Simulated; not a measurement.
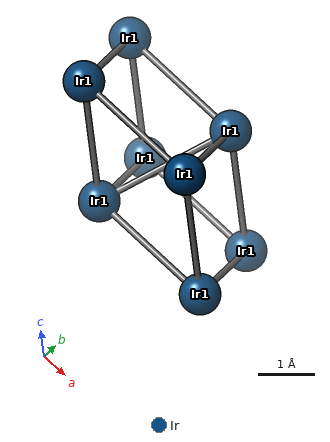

The input geometry of run A (ball-and-stick view of the cell of the calculation, seen slightly off an axis; atoms are numbered from 1 in the order of the input). Near neighbours in the crystal (not all of them lie inside the picture): Ir has 8 Ir at 2.69 Å.

**What a change does: single-point calculation on Ir**

System: Ir (Im-3m, 1 atom in the cell).
Method of run A: DFT PBE, scalar-relativistic, plane waves, PAW, no spin polarisation.

The structure was made by a generator; it need not be a known phase. Text and figures count atoms from 1; the logs count them from 0 in places.

## Input file, run A
```yaml
crystal:
  lattice:
    - [-1.5555326952, 1.5555326952, 1.5555326952]
    - [1.5555326952, -1.5555326952, 1.5555326952]
    - [1.5555326952, 1.5555326952, -1.5555326952]
  atoms:
    - { symbol: Ir, position: [0.0, 0.0, 0.0] }
basis:
  ecutwfc: 420
  ecutrho_ratio: 4
kpoints:
  mp_grid: { grid: [10, 10, 10] }
hamiltonian:
  xc: pbe
scf:
  occupations: { method: gaussian, width: 0.05 }
output:
  forces: true
  stress: true
  eigenvalues: true
```

Hardware: 4 threads of an Arm (aarch64) CPU, shared host.

## Output, shortened to warnings, some set-up lines, iterations and results (run A)
```
Basis set: ecut = 420 eV, 321 PW (Γ), exchange–correlation on 40×40×40 points (8 copies of the dense FFT grid, shifted against one another)
Symmetry: 48 space group operations
k-points: 47 of 1000
Initial density: superposition of atomic densities (neutral atoms: chi_scale 0, normalization atom), corrected by the library's trained network
[...]
SCF iter   1: F=—  HF=-11934.674029 eV  |F-HF|=—  |Δ(HF+E_count)|=         —  Δρ=6.22e-3  dr2=2.33e-3  ethr=1.77e-3  ⟨swp⟩=5.0  Hψ=3142  notcnv=0
SCF iter   2: F=—  HF=-11934.674414 eV  |F-HF|=—  |Δ(HF+E_count)|=   3.85e-4  Δρ=2.64e-3  dr2=3.11e-4  ethr=1.37e-5  ⟨swp⟩=2.4  Hψ=1210  notcnv=0
SCF iter   3: F=—  HF=-11934.674607 eV  |F-HF|=—  |Δ(HF+E_count)|=   1.93e-4  Δρ=1.38e-3  dr2=6.14e-5  ethr=1.83e-6  ⟨swp⟩=2.6  Hψ=901  notcnv=0
SCF iter   4: F=—  HF=-11934.674693 eV  |F-HF|=—  |Δ(HF+E_count)|=   8.68e-5  Δρ=5.11e-4  dr2=8.86e-6  ethr=3.61e-7  ⟨swp⟩=1.9  Hψ=767  notcnv=0
SCF iter   5: F=—  HF=-11934.674706 eV  |F-HF|=—  |Δ(HF+E_count)|=   1.25e-5  Δρ=9.72e-5  dr2=3.86e-7  ethr=5.21e-8  ⟨swp⟩=2.5  Hψ=793  notcnv=0
SCF iter   6: F=-11934.674706 eV  HF=-11934.674706 eV  |F-HF|=3.22e-9  |Δ(HF+E_count)|=   4.06e-7  Δρ=8.23e-6  dr2=2.34e-9  ethr=5.88e-10  ⟨swp⟩=5.7  Hψ=2639  notcnv=0
SCF 1 converged in 6 iterations: F = -11934.674706 eV  dr2 = 2.34e-9
SCF converged after 6 iterations
Free energy (F): -11934.674706 eV
Harris-Foulkes:  -11934.674706 eV  (|F-HF|=3.22e-9)
Internal energy: -11934.669905 eV  (E = F + TS)
E sigma→0 (E₀):  -11934.672306 eV
Entropy (-TS):   -0.004801 eV (-4.801 meV/atom)
Fermi energy:    23.658377 eV
--- Per-component energies (eV) ---
  E_band       = -108.228826
  E_kinetic    = 622.770489
  E_local      = -1138.636634  (includes V_loc(G=0)·N_el)
  E_nonlocal   = 73.286919
  E_hartree    = 432.877554
  E_xc         = -267.325918
  E_vxc        = -299.211082  (∫ρ·V_xc dr)
  E_paw        = -9223.643220  (= ΣΔE_a)
  E_vpaw       = -232.193037  (= ΣTr[D̂ρ^β])
  E_aug_tail   = 0.000059  (compensation charges beyond the density's cutoff)
  E_ewald      = -2433.999154
  E_smearing   = -0.004801  (= −TS)
  E_closure    = 0.000000  (closes the sum)
  Σ components = -11934.674706   (vs F -11934.674706, Δ=0.00e0)
--- Forces (eV/Å), atoms counted from 1 ---
  atom   1  Ir    -0.00000000     0.00000000     0.00000000
  max |Σ_I F_I| component: 2.98e-32 eV/Å
--- Stress (GPa, compression-positive) ---
       -0.355048      -0.000000      -0.000000
       -0.000000      -0.355048       0.000000
       -0.000000      -0.000000      -0.355048
  P = ⅓ Tr σ = -0.3550 GPa (-3.550 kbar)
```

For run B the input was changed thus:
```diff
-  xc: pbe
+  xc: hse06
```

What does this change do to the results?

The total energies belong to different methods, so their difference says nothing on which is more stable or more accurate. The pressure goes from −0.36 to −12.17 GPa. The functional changes from PBE to HSE06. The SCF takes 15 iterations against 6.

## Output, shortened to warnings, some set-up lines, iterations and results (run B)
```
Warning: output.stress: scf.convergence.dr2_threshold = 1e-7 eV (the SCF's general default) is looser than the 1e-10 eV advised for a printed stress (1e-10 eV for each atom of the cell: 1). What an SCF threshold leaves in a stress goes as its square root, and in the free energy as the threshold itself, and one threshold admits the most on a small cell: of the crystals measured, under no hybrid …
Warning: output.stress: scf.exx.energy_threshold = 1e-6 eV is looser than the 1e-8 eV advised for a stress under a hybrid functional (1e-8 eV for each atom of the cell: 1). Every SCF of the exchange loop can meet its threshold on dr2 while the loop round them stops early: no threshold on dr2 bounds what that leaves in the stress. Set scf.exx.energy_threshold to 1e-8 eV or tighter. The threshold …
Basis set: ecut = 420 eV, 321 PW (Γ), exchange–correlation on 40×40×40 points (8 copies of the dense FFT grid, shifted against one another)
Symmetry: 48 space group operations
k-points: 47 of 1000
Initial density: superposition of atomic densities (neutral atoms: chi_scale 0, normalization atom), corrected by the library's trained network
[...]
SCF iter   1: F=—  HF=-11934.671626 eV  |F-HF|=—  |Δ(HF+E_count)|=         —  Δρ=6.35e-3  dr2=2.15e-3  ethr=1.77e-3  ⟨swp⟩=6.3  Hψ=2495  notcnv=0
SCF iter   2: F=—  HF=-11934.672082 eV  |F-HF|=—  |Δ(HF+E_count)|=   4.56e-4  Δρ=2.92e-3  dr2=3.25e-4  ethr=1.26e-5  ⟨swp⟩=3.1  Hψ=1326  notcnv=0  defer=2
SCF iter   3: F=—  HF=-11934.672313 eV  |F-HF|=—  |Δ(HF+E_count)|=   2.31e-4  Δρ=1.28e-3  dr2=5.44e-5  ethr=1.91e-6  ⟨swp⟩=2.0  Hψ=1030  notcnv=0
SCF iter   4: F=—  HF=-11934.672389 eV  |F-HF|=—  |Δ(HF+E_count)|=   7.54e-5  Δρ=8.98e-5  dr2=2.63e-7  ethr=1.50e-9  ⟨swp⟩=3.0  Hψ=2402  notcnv=0
SCF iter   5: F=—  HF=-11934.672389 eV  |F-HF|=—  |Δ(HF+E_count)|=   3.24e-7  Δρ=5.05e-6  dr2=3.65e-9  ethr=1.50e-9  ⟨swp⟩=3.0  Hψ=1237  notcnv=0
[... 8 lines ...]
SCF 2 stopped early in 6 iterations: F = -11936.177362 eV  dr2 = 3.41e-6
SCF iter   1: F=—  HF=-11936.177385 eV  |F-HF|=—  |Δ(HF+E_count)|=         —  Δρ=1.17e-4  dr2=6.27e-7  ethr=5.37e-7  ⟨swp⟩=3.1  Hψ=1375  notcnv=0
SCF iter   2: F=—  HF=-11936.177385 eV  |F-HF|=—  |Δ(HF+E_count)|=   2.22e-7  Δρ=3.43e-5  dr2=5.26e-8  ethr=3.55e-9  ⟨swp⟩=3.0  Hψ=1249  notcnv=0
SCF iter   3: F=-11936.177385 eV  HF=-11936.177385 eV  |F-HF|=1.60e-9  |Δ(HF+E_count)|=   1.27e-7  Δρ=6.25e-6  dr2=4.24e-9  ethr=1.58e-10  ⟨swp⟩=3.1  Hψ=1364  notcnv=0
SCF 3 converged in 3 iterations: F = -11936.177385 eV  dr2 = 4.24e-9
  Residual-converged pass: ⟨swp⟩=2.6  Hψ=1082  notcnv=0  max |occ|·‖R‖ = 2.4e-6 eV (tolerance 2.4e-6 eV)  dr2=4.24e-9  dr2_onsite=2.03e-10  max |Δocc| = 2.4e-11
hybrid outer 2: dexx = +2.551e-7 eV, tail = 1.74e-8 eV, Δε = 2.71e-3 eV (about 1.00e-4 eV left of the loop's levels)
hybrid SCF converged: 2 outer / 9 inner (+6 warm-up), last move |dexx| = 2.55e-7 eV, tail = 1.74e-8 eV
Stability not checked: this state was not tested for a lower state beside it, because the functional holds exact exchange (a hybrid, or Hartree-Fock), whose exchange loop this test does not read (fock_operator; see scf.lower_state_search)
Free energy (F): -11936.177385 eV
Frozen-core exchange: fock
Harris-Foulkes:  -11936.177385 eV  (|F-HF|=1.60e-9)
Internal energy: -11936.174660 eV  (E = F + TS)
E sigma→0 (E₀):  -11936.176023 eV
Entropy (-TS):   -0.002725 eV (-2.725 meV/atom)
Fermi energy:    23.054467 eV
--- Per-component energies (eV) ---
  E_band       = -145.773165
  E_kinetic    = 622.381350
  E_local      = -1137.123210  (includes V_loc(G=0)·N_el)
  E_nonlocal   = 74.583758
  E_hartree    = 431.927296
  E_xc         = -212.655976
  E_vxc        = -236.467314  (∫ρ·V_xc dr)
  E_exx        = -56.761883  (= α·E_x^exact, valence–valence)
  E_paw        = -9222.326256  (= ΣΔE_a)
  E_vpaw       = -219.479882  (= ΣTr[D̂ρ^β])
  E_aug_tail   = 0.000059  (compensation charges beyond the density's cutoff)
  E_ewald      = -2433.999154
  E_core_change = -2.200646  (= ΣΔE_core)
  E_smearing   = -0.002725  (= −TS)
  E_closure    = 0.000000  (closes the sum)
  Σ components = -11936.177385   (vs F -11936.177385, Δ=-1.82e-12)
--- Forces (eV/Å), atoms counted from 1 ---
  atom   1  Ir    -0.00000000     0.00000000    -0.00000000
  max |Σ_I F_I| component: 6.57e-32 eV/Å
--- Stress (GPa, compression-positive) ---
      -12.173262       0.000000      -0.000000
       -0.000000     -12.173262      -0.000000
       -0.000000       0.000000     -12.173262
  P = ⅓ Tr σ = -12.1733 GPa (-121.733 kbar)
```

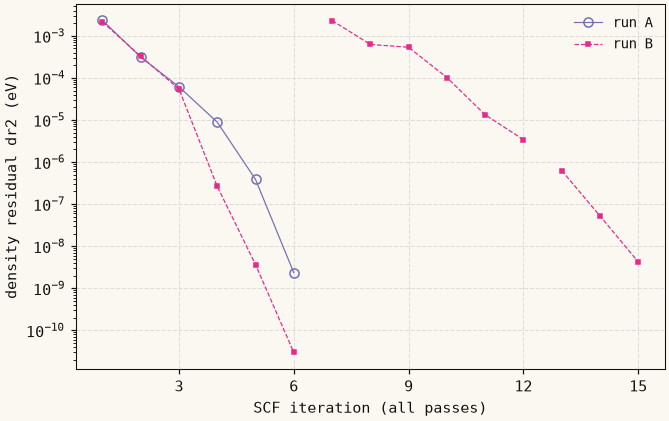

Convergence of the two runs: density residual dr2 against the SCF iteration. A break in a curve parts two SCF passes. Run A takes 6 iterations in all, and run B takes 15.

## The two runs side by side

| quantity | run A | run B |
| --- | --- | --- |
| outcome | converged | converged |
| free energy per atom (eV) | −11934.6747 | −11936.1774 |
| energy per atom, smearing taken to zero (eV) | −11934.6723 | −11936.1760 |
| gap on the mesh (eV) | 0.00 | 0.00 |
| pressure (GPa) | −0.36 | −12.17 |
| largest force (eV/Å) | 0.000 | 0.000 |
| SCF iterations | 6 | 15 |
| irreducible k-points | 47 | 47 |
| plane waves at Γ | 321 | 321 |

For both runs: Spin–orbit coupling is left out, which matters for Ir. For run B: Warnings: the exchange loop's threshold is looser than advised for the stress; the SCF threshold is looser than advised for the printed stress. The cell is under a tension of 12.2 GPa at this level, so it is not at its volume of zero pressure.

Wall-clock times: PBE single point, 0.32 s; HSE06 single point, 13 s. They ran on 4 threads (processor not recorded). The times give a sense of scale, and aren't a controlled comparison. The program was a development build.
